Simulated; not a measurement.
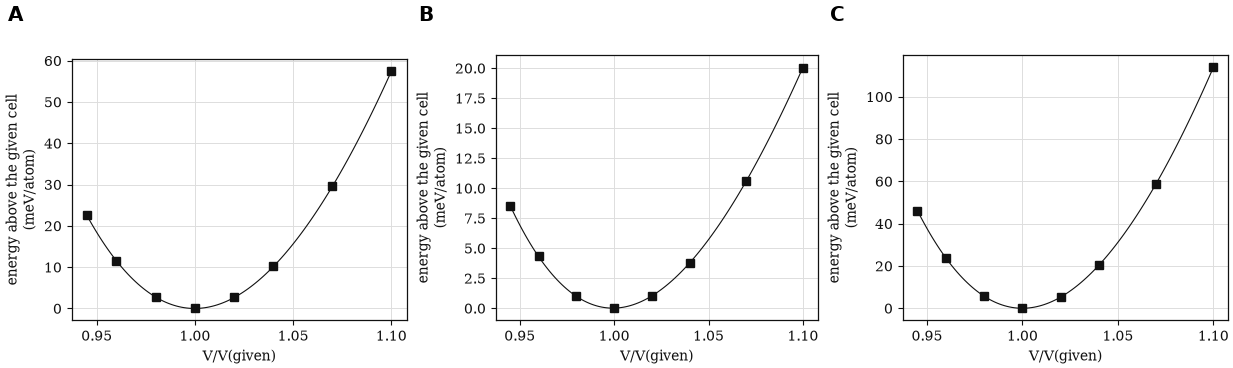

Each panel shows the energy above the given cell against V/V(given) for one of these solids: AcBr₃, P6_3/m (No. 176), 34.7 Å³/atom; ThAs₂, P4/nmm (No. 129), 24.2 Å³/atom; ThIr₅, P6/mmm (No. 191), 17.9 Å³/atom.

Calculation: plane-wave density functional theory, PAW datasets, Gaussian smearing 0.05 eV: equation of state, the given cell scaled in volume with shape and atoms relaxed at each volume (as far as symmetry leaves them free); third-order Birch-Murnaghan fit. Level: PBE, no spin polarisation.

### Which panel belongs to which solid?

A is ThAs₂ (energy above the given cell from 0.00 meV/atom to 57.42 meV/atom, V0 24.21 Å³/atom, B0 89.7 GPa); B is AcBr₃ (energy above the given cell from 0.00 meV/atom to 20.04 meV/atom, V0 34.72 Å³/atom, B0 23.2 GPa); C is ThIr₅ (energy above the given cell from 0 meV/atom to 114 meV/atom, V0 17.9 Å³/atom, B0 245 GPa).

Run times: 24 of the runs behind this (inputs of 6 to 8 atoms) took 15 to 59 s of wall time each (median 18 s), on 4 threads of various AMD EPYC, Arm Neoverse and Intel Xeon processors. The hosts were shared, and the program was a development build.
